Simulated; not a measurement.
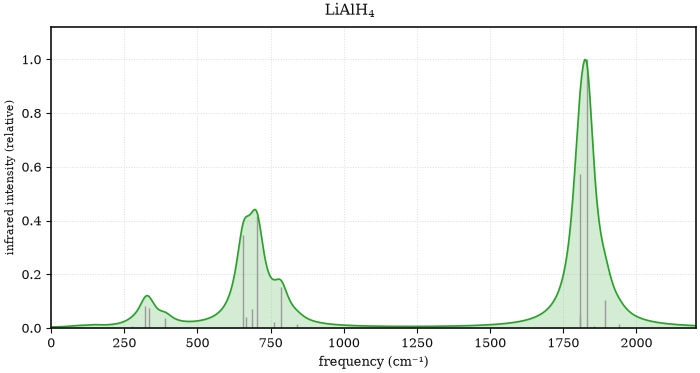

Method: infrared-active and silent optical phonons at the zone centre of an insulator with atoms at rest in the given cell, intensity summed over the level, zero macroscopic field, imaginary frequencies are negative; PAW. Level: PBE, no spin polarisation.

wave cutoff 420 eV; k mesh 3×3×4; occupations fixed; pressure 0 GPa.

Structure:
```yaml
crystal:
  lattice:
    - [8.44127, 0.00000, 0.00000]
    - [-4.22064, 7.31036, 0.00000]
    - [0.00000, 0.00000, 5.28432]
  atoms:
    - { symbol: Li, position: [0.61106, 0.61106, 0.00000] }
    - { symbol: Li, position: [0.38894, 0.00000, 0.33333] }
    - { symbol: Li, position: [0.00000, 0.38894, 0.66667] }
    - { symbol: Al, position: [0.00000, 0.61466, 0.16667] }
    - { symbol: Al, position: [0.38534, 0.38534, 0.50000] }
    - { symbol: Al, position: [0.61466, 0.00000, 0.83333] }
    - { symbol: H, position: [0.83448, 0.64376, 0.06947] }
    - { symbol: H, position: [0.53256, 0.45868, 0.73000] }
    - { symbol: H, position: [0.45868, 0.53256, 0.27000] }
    - { symbol: H, position: [0.64376, 0.83448, 0.93053] }
    - { symbol: H, position: [0.16552, 0.80929, 0.26386] }
    - { symbol: H, position: [0.35624, 0.19071, 0.40280] }
    - { symbol: H, position: [0.54132, 0.07388, 0.06333] }
    - { symbol: H, position: [0.46744, 0.92612, 0.60334] }
    - { symbol: H, position: [0.92612, 0.46744, 0.39666] }
    - { symbol: H, position: [0.07388, 0.54132, 0.93667] }
    - { symbol: H, position: [0.19071, 0.35624, 0.59720] }
    - { symbol: H, position: [0.80929, 0.16552, 0.73614] }
```

**Figure.** Infrared spectrum of the zone-centre phonons for LiAlH₄, space group P3_121 (No. 152) (cell built by us, not taken from a database). Lines are broadened by Lorentzians of 63 cm⁻¹ full width; the spectrum is scaled to its strongest line. These are zero-field (TO) frequencies; inactive modes don't show. Modes with imaginary frequency are left out of the spectrum.

One mode is imaginary, the softest at 115.4i cm⁻¹, so the structure is dynamically unstable. The strongest infrared line is at 1831.6 cm⁻¹, followed by 1806.2 (57 % of it), 703.6 (42 % of it) and 656.1 (35 % of it).

Caveats: odd k mesh can miss points on the zone edge.

Input of the run:
```
crystal:
  lattice:
    - [8.4412715987, 0.0, 0.0]
    - [-4.2206357993, 7.3103556447, 0.0]
    - [0.0, 0.0, 5.2843199927]
  atoms:
    - { symbol: Li, position: [0.6110641968, 0.6110641968, 0.0] }
    - { symbol: Li, position: [0.3889358032, 0.0, 0.3333333333] }
    - { symbol: Li, position: [0.0, 0.3889358032, 0.6666666667] }
    - { symbol: Al, position: [0.0, 0.6146645439, 0.1666666667] }
    - { symbol: Al, position: [0.3853354561, 0.3853354561, 0.5] }
    - { symbol: Al, position: [0.6146645439, 0.0, 0.8333333333] }
    - { symbol: H, position: [0.8344769518, 0.6437623804, 0.0694689458] }
    - { symbol: H, position: [0.5325581888, 0.45867937, 0.7299970677] }
    - { symbol: H, position: [0.45867937, 0.5325581888, 0.2700029323] }
    - { symbol: H, position: [0.6437623804, 0.8344769518, 0.9305310542] }
    - { symbol: H, position: [0.1655230482, 0.8092854286, 0.2638643875] }
    - { symbol: H, position: [0.3562376196, 0.1907145714, 0.4028022792] }
    - { symbol: H, position: [0.54132063, 0.0738788188, 0.0633304011] }
    - { symbol: H, position: [0.4674418112, 0.9261211812, 0.6033362656] }
    - { symbol: H, position: [0.9261211812, 0.4674418112, 0.3966637344] }
    - { symbol: H, position: [0.0738788188, 0.54132063, 0.9366695989] }
    - { symbol: H, position: [0.1907145714, 0.3562376196, 0.5971977208] }
    - { symbol: H, position: [0.8092854286, 0.1655230482, 0.7361356125] }
basis:
  ecutwfc: 420
kpoints:
  mp_grid: { grid: [3, 3, 4] }
hamiltonian:
  xc: pbe
scf:
  occupations: { method: fixed }
output:
  eigenvalues: true
phonons:
  method: dfpt
  dielectric: true
  rigid_motions: translations
```

Command:
```bash
dft run input.yaml --threads 1 --pin off --max-ram 2560MiB --backend cpu --events-out ev --progress --plain --runs-dir out
```

Cost: the PBE phonon run behind this needed 5.3 min of wall time on one thread of Arm Neoverse V1, with a peak memory of 1.1 GiB. The host was shared, so the time is rough. The program was a development build.
